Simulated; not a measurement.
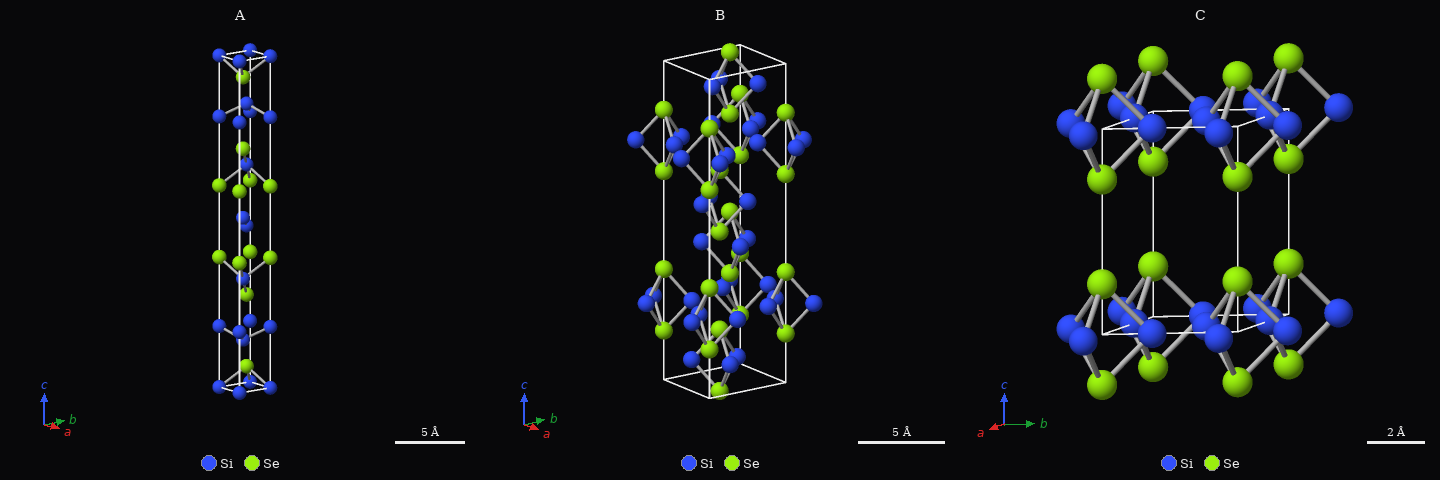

Three structures of Si₃Se₂, each relaxed to rest (conventional cells in solid outline, small ones repeated, each panel with its own scale). Method: DFT PBE, scalar-relativistic, plane waves, PAW, without spin polarisation.

Name the structure in each panel.

A: 15 atoms a cell on a rhombohedral (trigonal R) lattice, R-3m; B: 30 atoms a cell on a rhombohedral (trigonal R) lattice, R-3c; C: 5 atoms a cell on a primitive hexagonal lattice, P-62m.

Rank them by energy, lowest first.

A, then C (+243 meV/atom) and B (+477 meV/atom), energies at zero smearing.

Collect the results in a table.

| panel | structure | E − E(lowest) (meV/atom) | volume (Å³/atom) | gap (eV) |
| --- | --- | --- | --- | --- |
| A | R-3m | 0 | 19.6 | metal |
| C | P-62m | 243 | 29.5 | metal |
| B | R-3c | 477 | 28.7 | metal |

Some of these may be structure types tried for this composition rather than known phases, and the most stable form need not be among them. Gaps are taken on the k-mesh, the band path or extra points of each run.

Run times: 3 timed runs behind this (PBE cell relaxation; inputs of 5 to 10 atoms) took 66 s to 3.2 min of wall time each, on one thread of Arm Neoverse V1 or Intel Xeon Platinum 8488C (Sapphire Rapids). The hosts were shared, so the times are rough. The program was a development build.
